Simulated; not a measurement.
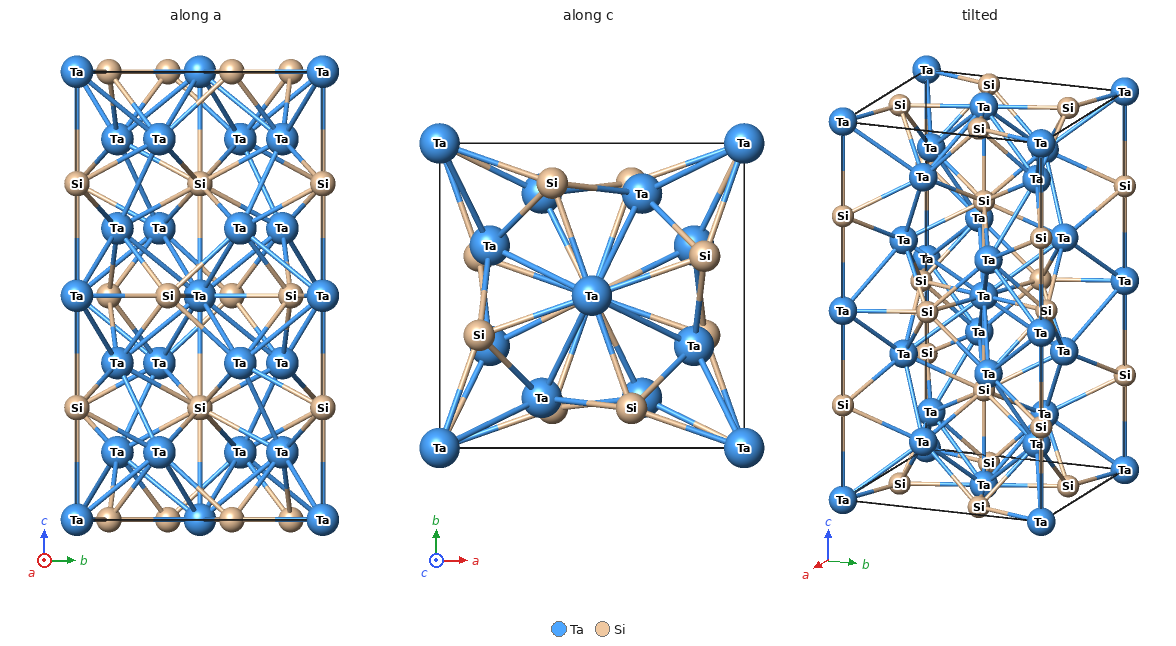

A ball-and-stick rendering, viewed along the a axis, along the c axis and slightly off an axis. One conventional unit cell is outlined, and atoms on its boundary appear in each equivalent place.

Cell parameters: a = 6.517 Å, b = 6.517 Å, c = 11.873 Å, α = 90.00°, β = 90.00°, γ = 90.00°.

Connected in the drawing: Si–Si up to 2.58 Å, Si–Ta up to 3.28 Å, Ta–Ta up to 3.13 Å (cut-off distances).

The composition is Ta5Si3.

Q: Lattice type?

A: Body-centred tetragonal.

Q: Is the bonded network molecular, chain-like, layered or three-dimensional?

A: The bonds build a three-dimensional framework.

Source of the structure: a structure as deposited in the Crystallography Open Database. Earlier steps of the study may have refined or changed the cell and positions. It was the input of a calculation with the program.

The run behind this (16 atoms in its input) took 29 s of wall time on 4 threads of Intel Xeon Platinum 8488C (Sapphire Rapids), with a peak memory of 1.5 GiB. The host was shared, so the time is rough. The program was a development build.
